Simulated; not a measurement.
Si: band-structure calculation

- system: Si (P6/mmm, 2 atoms in the cell)
- method: DFT PBE, scalar-relativistic, plane waves, PAW, no spin polarisation

The structure was made by a generator, so it may or may not be a known phase. Figures and captions count atoms from 1; the log counts them from 0 in places.

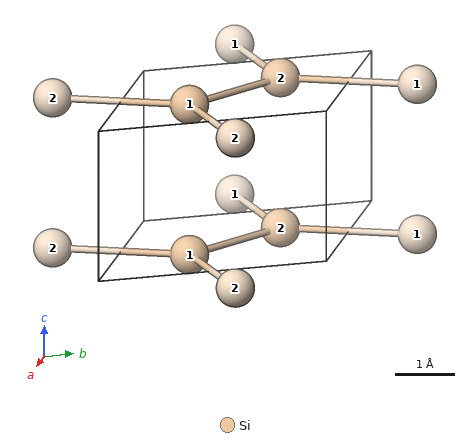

**Figure 1.** The structure as given in the input (ball-and-stick view of the cell of the calculation, seen slightly off an axis; neighbours outside the cell are drawn fainter; atoms are numbered from 1 in the order of the input).

Input file
```yaml
crystal:
  lattice:
    - [4.1223622925, 0.0, 0.0]
    - [-2.0611811462, 3.5700704689, 0.0]
    - [0.0, 0.0, 2.6511372754]
  atoms:
    - { symbol: Si, position: [0.6666666667, 0.3333333333, -2.26745e-05] }
    - { symbol: Si, position: [0.3333333333, 0.6666666667, 1.0000226745] }
basis:
  ecutwfc: 420
kpoints:
  mp_grid: { grid: [18, 18, 20] }
  band_path:
    path:
      - [[0.0, 0.0, 0.0], [0.5, 0.0, 0.0], [0.33333333, 0.33333333, 0.0], [0.0, 0.0, 0.0], [0.0, 0.0, 0.5], [0.5, 0.0, 0.5], [0.33333333, 0.33333333, 0.5], [0.0, 0.0, 0.5]]
      - [[0.5, 0.0, 0.5], [0.5, 0.0, 0.0]]
      - [[0.33333333, 0.33333333, 0.5], [0.33333333, 0.33333333, 0.0]]
    npoints: 14
hamiltonian:
  xc: pbe
scf:
  occupations: { method: gaussian, width: 0.1 }
  n_extra_bands: 6
output:
  forces: true
  stress: true
  eigenvalues: true
  populations: true
  dos: { projected: true, de: 0.02, nscf_kmesh: { grid: [22, 22, 24] } }
  bader: true
  write_density: true
  write_potential: true
  elf: true
  volumetric_format: npy
```

Command:
```bash
dft run input.yaml --threads 1 --pin off --max-ram 2560MiB --backend cpu --events-out ev --progress --plain --runs-dir out
```

Log
```
scf.n_extra_bands = 6 over 4 filled bands (N_el = 8.0): the run solves 10 bands
Engine: dft, x86_64-unknown-linux-gnu
Pseudopotentials: kind: paw
Pseudopotential: Si, paw, valence charge 4, recommended cutoff 420 eV (normal), Si.paw
Functional definition: PBE
  parameter kappa = 0.804
  parameter beta = 0.06672455060314922
  exchange = pbe_x(kappa = kappa, mu = beta*pi^2/3)
  correlation = pbe_c(beta = beta)
Crystal: 2 atoms, lattice volume = 39.017 Å³
Basis set: ecut = 420 eV, 765 PW (Γ), exchange–correlation on 60×60×36 points (8 copies of the dense FFT grid, shifted against one another)
Bands: 10, of which v1, the nominal top of the filled ones, is band 4 counted from 1 (3 counted from 0)
Symmetry: 12 space group operations
Space group: P-3m1 (ITA 164), of the structure as read, at distance tolerance 3.4e-5 Å
k-points: 650 of 6480
Non-local potential: Si, projectors of the file, l = 0: 2, l = 1: 2, l = 2: 2
PAW form: soft (Blöchl's): semilocal exchange-correlation on the pseudo side does not see the compensation charge
PAW one-centre angular grid: Si, 110 points (default); XC on 64 Gauss nodes
Initial density: superposition of atomic densities (neutral atoms: chi_scale 0, normalization atom), corrected by the library's trained network
Initial wavefunctions: pseudopotential atomic-orbital guess
Functional: x = pbe(κ = 0.804, μ = 0.2195149727645171), c = pbe(β = 0.06672455060314922)
SCF iter   1: F=—  HF=-1270.854635 eV  |F-HF|=—  |Δ(HF+E_count)|=         —  Δρ=4.68e-3  dr2=9.76e-3  ethr=1.77e-3  ⟨swp⟩=5.8  Hψ=49985  notcnv=0  defer=20
preconditioner: auto → none  [metal: Δε(μ)=0.014 eV  Ē_g=10.954 eV  σ=0.100 eV  W_gap=0.08  n_scr=6 (ndim 8)  ℏωp=16.8 eV  f_vac=0.000  D(μ)=0.82/eV (n_scr^D=6)  sad-step TF]
SCF iter   2: F=—  HF=-1270.852811 eV  |F-HF|=—  |Δ(HF+E_count)|=   1.82e-3  Δρ=2.79e-3  dr2=3.53e-3  ethr=1.22e-4  ⟨swp⟩=1.0  Hψ=11700  notcnv=0  defer=86
SCF iter   3: F=—  HF=-1270.851797 eV  |F-HF|=—  |Δ(HF+E_count)|=   1.01e-3  Δρ=2.04e-4  dr2=1.02e-5  ethr=4.41e-5  ⟨swp⟩=2.4  Hψ=8145  notcnv=0  defer=86
SCF iter   4: F=—  HF=-1270.851780 eV  |F-HF|=—  |Δ(HF+E_count)|=   1.72e-5  Δρ=2.36e-5  dr2=1.61e-7  ethr=1.28e-7  ⟨swp⟩=2.6  Hψ=8292  notcnv=0  defer=86
iter 5 did not close the SCF: its close was put off for the readings that it lacked (scf_convergence_deferred on its scf_iter line)
SCF iter   5: F=-1270.851780 eV  HF=-1270.851780 eV  |F-HF|=3.34e-9  |Δ(HF+E_count)|=   1.48e-7  Δρ=3.81e-6  dr2=5.05e-9  ethr=2.01e-9  ⟨swp⟩=2.2  Hψ=8117  notcnv=0  defer=86
SCF iter   6: F=-1270.851780 eV  HF=-1270.851780 eV  |F-HF|=2.55e-10  |Δ(HF+E_count)|=   4.33e-9  Δρ=7.64e-7  dr2=1.96e-10  ethr=6.31e-11  ⟨swp⟩=9.6  Hψ=41314  notcnv=0
SCF 1 converged in 6 iterations: F = -1270.851780 eV  dr2 = 1.96e-10
  greatest PAW one-centre occupation: 0.657 electrons in one spin orbital (limit 2), on the Si atom at site 1 (counted from 0), in its partial waves of l = 0
NSCF: frozen V_eff on 129 k-points
NSCF: frozen V_eff on 1116 k-points
SCF converged after 6 iterations
Free energy (F): -1270.851780 eV
Harris-Foulkes:  -1270.851780 eV  (|F-HF|=2.55e-10)
Internal energy: -1270.847619 eV  (E = F + TS)
E sigma→0 (E₀):  -1270.849699 eV
Entropy (-TS):   -0.004161 eV (-2.080 meV/atom)
Fermi energy:    6.563058 eV
--- Per-component energies (eV) ---
  E_band       = 11.940126
  E_kinetic    = 79.683349
  E_local      = -49.615260  (includes V_loc(G=0)·N_el)
  E_nonlocal   = 51.651536
  E_hartree    = 13.917604
  E_xc         = -110.191992
  E_vxc        = -93.204959  (∫ρ·V_xc dr)
  E_paw        = -1024.981913  (= ΣΔE_a)
  E_vpaw       = -4.409709  (= ΣTr[D̂ρ^β])
  E_aug_tail   = 0.000013  (compensation charges beyond the density's cutoff)
  E_ewald      = -231.310956
  E_smearing   = -0.004161  (= −TS)
  E_closure    = 0.000000  (closes the sum)
  Σ components = -1270.851780   (vs F -1270.851780, Δ=0.00e0)
--- Forces (eV/Å), atoms counted from 1 ---
  atom   1  Si     0.00000000    -0.00000000     0.00005788
  atom   2  Si    -0.00000000     0.00000000    -0.00005788
  max |Σ_I F_I| component: 1.85e-17 eV/Å
--- Stress (GPa, compression-positive) ---
        0.036587      -0.000000       0.000000
       -0.000000       0.036587       0.000000
        0.000000       0.000000      -0.013961
  P = ⅓ Tr σ = 0.0197 GPa (0.197 kbar)
--- Band table (eV; the first three rows and the last of 650) ---
  k-point 0: bands = ["-5.7281", "3.7157", "3.7157", "3.8225", "7.8427", "7.8427", "12.1595", "13.0065", "15.4026", "19.6173"]
  k-point 1: bands = ["-5.6783", "3.7578", "3.7578", "3.8720", "7.8879", "7.8879", "11.5325", "12.8538", "16.2914", "19.1823"]
  k-point 2: bands = ["-5.5293", "3.8832", "3.8832", "4.0200", "8.0227", "8.0227", "10.1351", "12.9397", "17.9276", "18.1773"]
  k-point 649: bands = ["0.9288", "0.9288", "3.1753", "3.1753", "4.1964", "8.7222", "13.6315", "13.6315", "13.6454", "16.1967"]
--- Löwdin populations: 2 sites ---
  site symbol       q [e]
     0     Si      3.9443
     1     Si      3.9443
  spilling = 0.013925 (of n_electrons = 8.000000)
--- Bader charges: 2 sites ---
  site symbol  charge [e]  shift [e]
     0     Si      0.0000     0.0000
     1     Si      0.0000     0.0000
  estimated error of the sums over rays = 4.9e-6 e
```

File bader_charges.tsv
```
# site	symbol	x_ang	y_ang	z_ang	partial_charge_e	electrons	volume_ang3	relative_density_drop	shared_charge_e	partial_wave_shift_e
# quadrature_error_electrons = 4.9e-6
0	Si	2.0612	1.1900	-0.0001	0.00000	14.00000	19.51	-	0.00000	0.00000
1	Si	0.0000	2.3800	2.6512	0.00000	14.00000	19.51	-	0.00000	0.00000
```

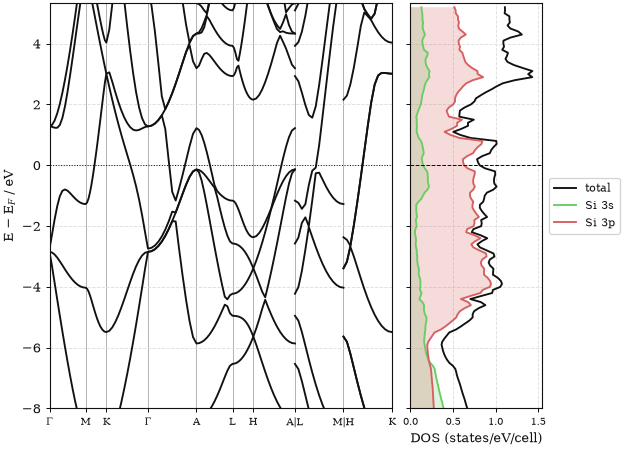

**Figure 2.** Band structure along Γ–M–K–Γ–A–L–H–A|L–M|H–K and density of states (projected on Löwdin-orthogonalised atomic shells), with energies from the Fermi level. Bands cross the Fermi level: a metal at this level of theory.

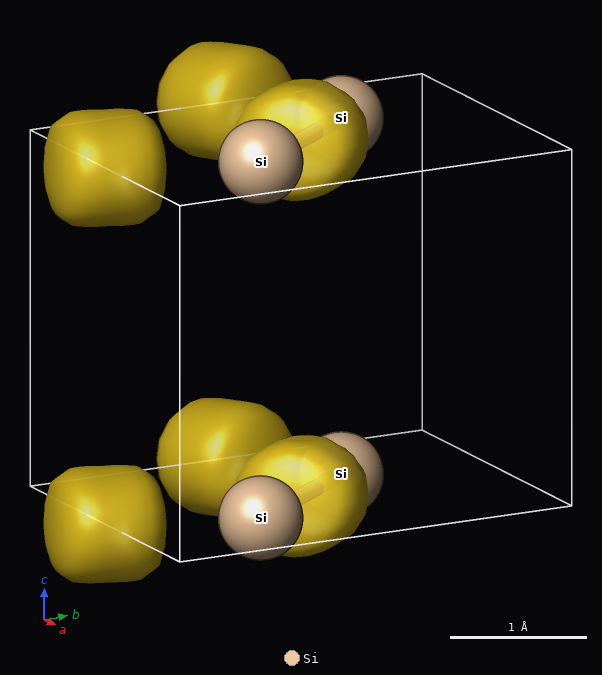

**Figure 3.** Isosurface of the electron localisation function at 0.85 (yellow), seen slightly off an axis. Core shells and regions of very low density are left out. Sticks mark near contacts. The outline is the cell set on symmetry axes. Along the contacts the grid gives the following. Si–Si (2.38 Å): the ELF peaks at about 0.90 between the atoms (a covalent bond). The fields are those of the smooth PAW valence density.

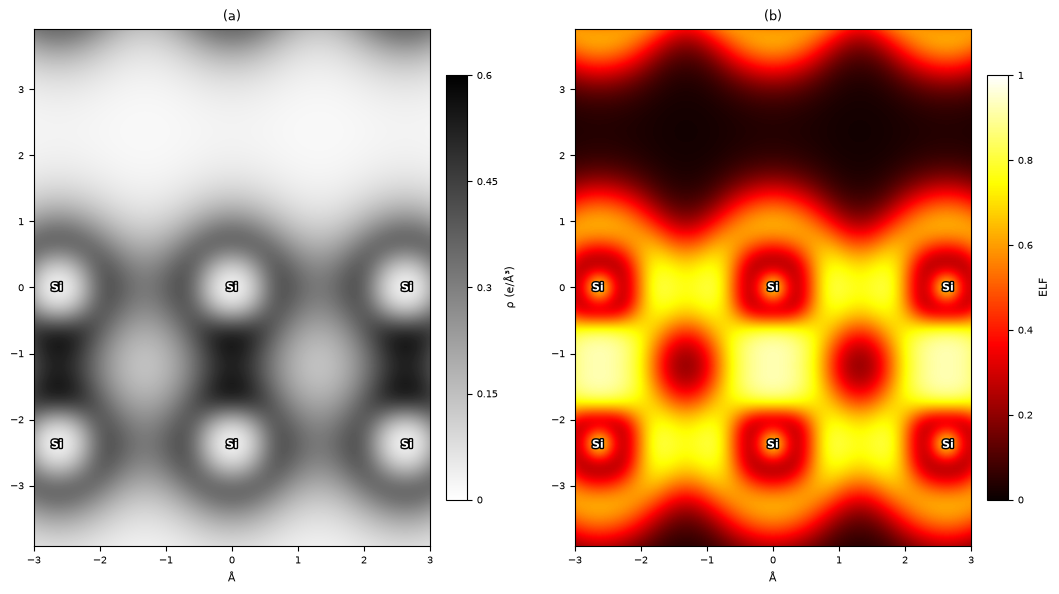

**Figure 4.** (a) valence electron density; (b) electron localisation function on the (110) plane of the conventional cell. The plane passes through Si nuclei. Away from the nuclei the density in this plane falls to 0.02 e/Å³ at its lowest.

Summary

```tsv
quantity	value
outcome	converged
space group (tolerance 0.01 Å)	P6/mmm (191)
electrons treated	8
free energy	−1270.8518 eV
Fermi energy	6.563 eV
gap on the k-point mesh	none (metallic)
pressure	0.02 GPa
largest force (length of the vector)	under 0.001 eV/Å
hardware	1 thread of Intel Xeon @ 2.50GHz (Skylake/Cascade Lake), 189 GiB of memory available, shared host
wall time	90 s
peak memory	0.59 GiB
```
